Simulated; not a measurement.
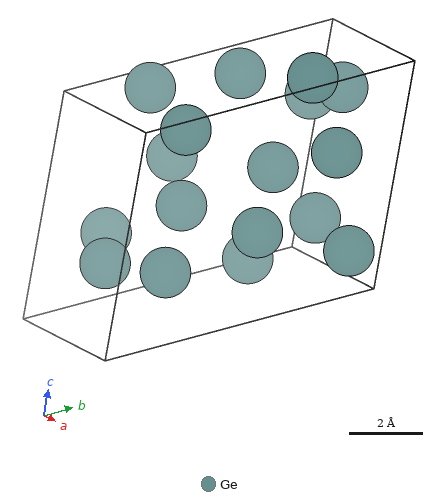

Starting frame of a dynamics run of Ge with an interstitial Ge (17 atoms in the cell). It starts from the last geometry of an earlier run, with fresh velocities. A spheres-only model of the reduced simulation cell, seen slightly off an axis. Lengths and directions refer to the drawn axes.

These are results of DFT PBEsol, scalar-relativistic, plane waves, PAW, not measurements.

Input
```yaml
accuracy: low
crystal:
  lattice:
    - [0.0, 5.66, 5.66]
    - [5.66, 0.0, 5.66]
    - [5.66, 5.66, 0.0]
  atoms:
    - { symbol: Ge, position: [-0.020412, -0.12245588, 0.19662793] }
    - { symbol: Ge, position: [-0.12897301, 0.21365655, 0.29159688] }
    - { symbol: Ge, position: [0.10148988, -0.57355622, 0.59407366] }
    - { symbol: Ge, position: [0.20362096, 0.18740336, 0.35090299] }
    - { symbol: Ge, position: [0.03740199, 0.94650984, -0.30929675] }
    - { symbol: Ge, position: [0.53557109, 0.67739397, -0.45540535] }
    - { symbol: Ge, position: [-0.10324678, 0.53596665, 0.36976638] }
    - { symbol: Ge, position: [-0.17830755, 0.21050077, 0.90855915] }
    - { symbol: Ge, position: [0.46667888, -0.0978629, 0.23910559] }
    - { symbol: Ge, position: [0.61387881, 0.06121977, 0.33257095] }
    - { symbol: Ge, position: [0.30673217, -0.02649462, 0.76005332] }
    - { symbol: Ge, position: [0.18960878, 0.26271235, 0.9615586] }
    - { symbol: Ge, position: [0.39860866, 0.69077699, 0.1153823] }
    - { symbol: Ge, position: [0.83239844, 0.66620241, -0.00515349] }
    - { symbol: Ge, position: [0.48006406, 0.36595852, 0.46497153] }
    - { symbol: Ge, position: [0.85212098, 0.8054152, 0.62664695] }
    - { symbol: Ge, position: [1.28132994, 0.57244673, -0.05683346] }
basis:
  ecutwfc: 420.0
kpoints:
  mp_grid: { grid: [2, 2, 2] }
hamiltonian:
  xc: pbesol
scf:
  occupations: { method: fermi_dirac, width: 0.15 }
  lower_state_search: "off"
  convergence: { dr2_threshold: 0.001 }
  max_iter: 51
md:
  timestep: 3
  n_steps: 200
  ensemble: nve
  temperature: 1680.0
  initial_velocities: maxwell_boltzmann
  seed: 949926
```

Launched with:
```bash
dft run input.yaml --threads 2 --pin off --max-ram 5120MiB --backend cpu --events-out ev --progress --plain --runs-dir out
```

**Predict how the run goes.**

Over the second half the temperature averages 1555 K (spread ±156 K). The potential energy in the second half lies on average 15.2 meV per atom above the first frame. Root-mean-square distances from the starting positions over the second half, with the common drift of all atoms taken out: Ge 1.61 Å. That is a large part of the typical shortest distance between atoms in the first frame, about 2.5 Å and still growing: the atoms leave their places as in a liquid. The self-consistency threshold is loose, so the forces are noisy.

Along the run (each row but the first and the last is the mean over the interval that it begins):

```
time (fs)  potential energy (meV/atom)  T (K)
      0.0                          0.0   1680
     99.0                         26.6   1461
    198.0                         41.8   1336
    297.0                         11.8   1583
    396.0                         14.5   1562
    495.0                         20.5   1512
    594.0                          2.8   1657
```

The paths of the atoms:

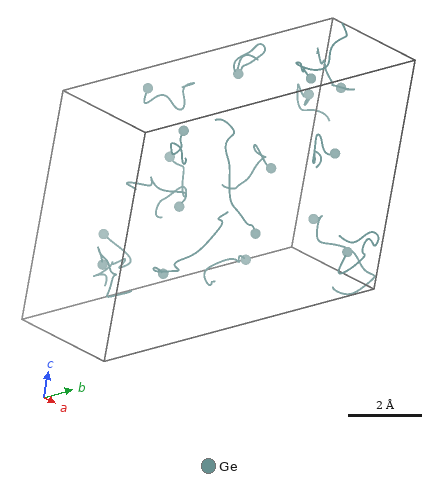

Limits of the set-up: the k-point mesh may be coarse for a cell with partly filled bands; the program's low-accuracy preset was used; the periodic images lie only 8.0 Å apart, so the values are limited by the cell's size.

Run time: the PBEsol dynamics run behind this (17 atoms in its input) took 20 min on 2 threads of Arm Neoverse V2, with a peak memory of 1.2 GiB. The host was shared, so the time is rough. The program was a development build.
